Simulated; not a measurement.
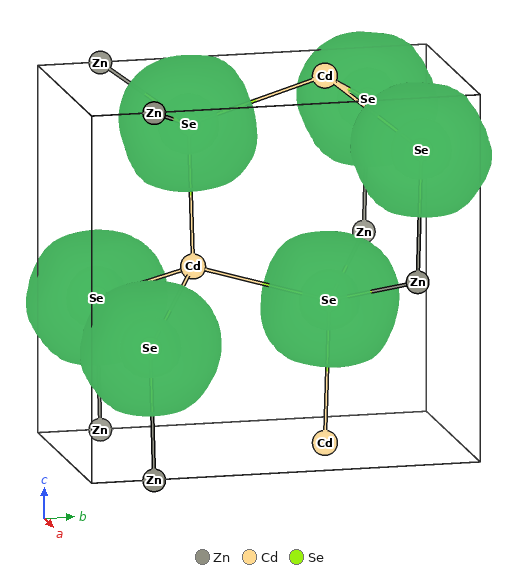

The picture shows: ZnCdSe$_{2}$. Isosurface of the electron localisation function at 0.65 (green), seen slightly off an axis. Core shells and regions of very low density are left out. Sticks mark near contacts.

Space group Pmc2₁; a generated structure, not necessarily the stable one.

Method: DFT PBE, scalar-relativistic, plane waves, PAW.

Identify the bonds, lone pairs and shells in this picture.

Answer. The surface consists of four regions wrapped around Se (the valence shell of each), counted in one cell of 8 atoms. Any copies at cell faces, edges or corners count once. Profiles from the grid: Zn–Se (2.48 Å): the ELF is about 0.60 at the midpoint. Cd–Se (2.66 Å): the ELF is about 0.40 at the midpoint and 0.15 at its lowest between the atoms.

Does the calculation make it a metal, or give it a gap?

Answer. It is gapped, with a Kohn–Sham gap of 0.75 eV at the computed k-points, an upper bound to the gap of this method.

Cost: the PBE single point behind this (8 atoms in its input) took 6.8 min of wall time on one thread of Arm Neoverse V2, with a peak memory of 1.6 GiB. The host was shared with other jobs. The program was a development build.
